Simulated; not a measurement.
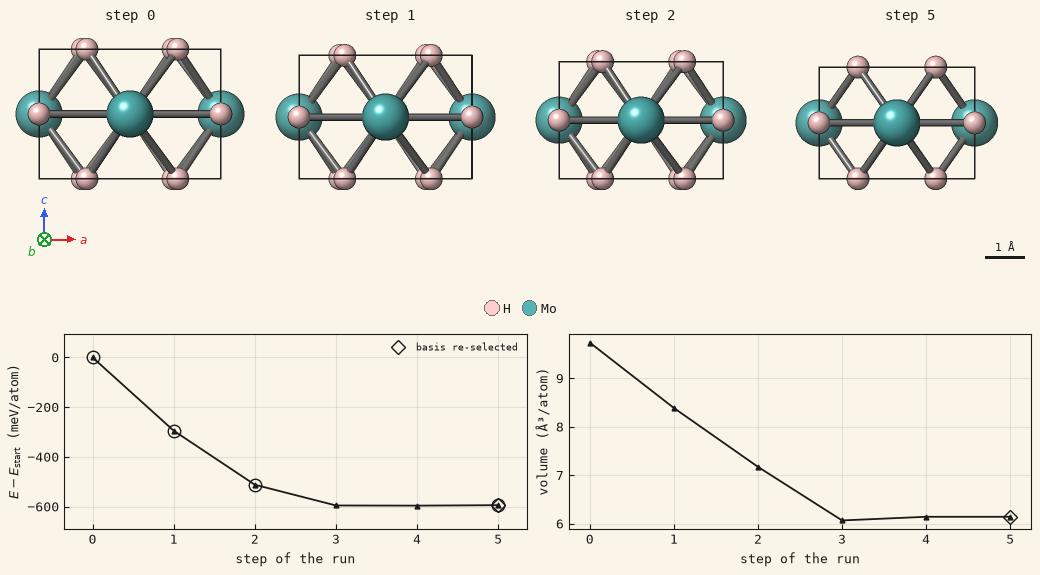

Frames of a relaxation of a crystal of MoH3 (a generated structure, set up in P4/mbm) (coarse preliminary run), marked on the history of the run. A ball-and-stick model of the cell of the calculation, seen along the b axis.

Theory: DFT PBE, scalar-relativistic, plane waves, PAW.

The input:
```yaml
crystal:
  lattice:
    - [4.78241095, 0.0, 0.0]
    - [0.0, 4.78241095, 0.0]
    - [0.0, 0.0, 3.40614143]
  atoms:
    - { symbol: H, position: [0.76308601, 0.26308601, 0.0] }
    - { symbol: H, position: [0.23691399, 0.73691399, 0.0] }
    - { symbol: H, position: [0.26308601, 0.23691399, 0.0] }
    - { symbol: H, position: [0.73691399, 0.76308601, 0.0] }
    - { symbol: H, position: [0.5, 0.5, 0.5] }
    - { symbol: H, position: [0.0, 0.0, 0.5] }
    - { symbol: Mo, position: [0.0, 0.5, 0.5] }
    - { symbol: Mo, position: [0.5, 0.0, 0.5] }
basis:
  ecutwfc: 420
kpoints:
  mp_grid: { grid: [4, 4, 6] }
hamiltonian:
  xc: pbe
scf:
  occupations: { method: gaussian, width: 0.1 }
  lower_state_search: "off"
output:
  forces: true
  stress: true
  eigenvalues: true
relax:
  adjacent_minimum: "off"
  f_tol: 0.04
  max_steps: 70
  cell: { stress_tol: 0.4 }
```

Launched with:
```bash
dft run input.yaml --threads 1 --pin off --max-ram 2560MiB --backend cpu --events-out ev --progress --plain --runs-dir out
```

> What happens along the run?

The largest moves relative to the cell, 0.075 Å, are those of H1, H2, H3 and H4. H1 goes along [−1 −1 0]. Mo stays in place. Cell: a = b 4.782 → 4.091 Å (−14.5 %), c 3.406 → 2.936 Å (−13.8 %). Volume −36.9 %. Some distances before and after: Mo7–Mo8 3.382 → 2.893 Å, Mo7–Mo7 3.406 → 2.936 Å, H1–Mo8 2.463 → 2.062 Å, H5–Mo7 2.391 → 2.046 Å. Bond angles that change, for instance: H3–Mo8–H4 86.5° → 89.1°, Mo8–H3–Mo8 93.5° → 90.9°, H3–Mo8–H3 93.5° → 90.9°. The space group (tolerance 0.01 Å) goes from P4/mbm (No. 127) to P4/mmm (No. 123). After 4 accepted moves (5 points after the start) the energy has fallen by 594 meV per atom. The largest force component goes from 0.14 to 0.0014 eV/Å. The pressure goes from −35.75 to −0.18 GPa. The SCF was repeated once at an unchanged geometry on a basis and grid sized afresh for the cell, which shifted the energy by 1.8 meV per atom at most. Cost: 23 s on 1 thread of Intel(R) Xeon(R) Processor @ 2.70GHz (shared host), peak memory 0.38 GiB. Energy changes below include the shifts from bases selected anew. From step 0 to 1: volume −13.9 %, energy −295 meV per atom. From step 1 to 2: volume −14.5 %, energy −217 meV per atom. From step 2 to 5: H atoms move most (0.09 Å), volume −14.4 %, energy −82.3 meV per atom.

```
step  E − E(0), meV/atom  largest force component, eV/Å  pressure, GPa  volume, Å³/atom                      note
   0                0.00                         0.1358         -35.75            9.738                          
   1             -294.54                         0.0943         -32.80            8.389                          
   2             -511.91                         0.0123         -22.22            7.173                          
   3             -595.36                         0.0219           2.47            6.067                          
   4             -595.95                         0.0014          -0.08            6.142                          
   5             -594.16                         0.0014          -0.18            6.142  same geometry, new basis
```
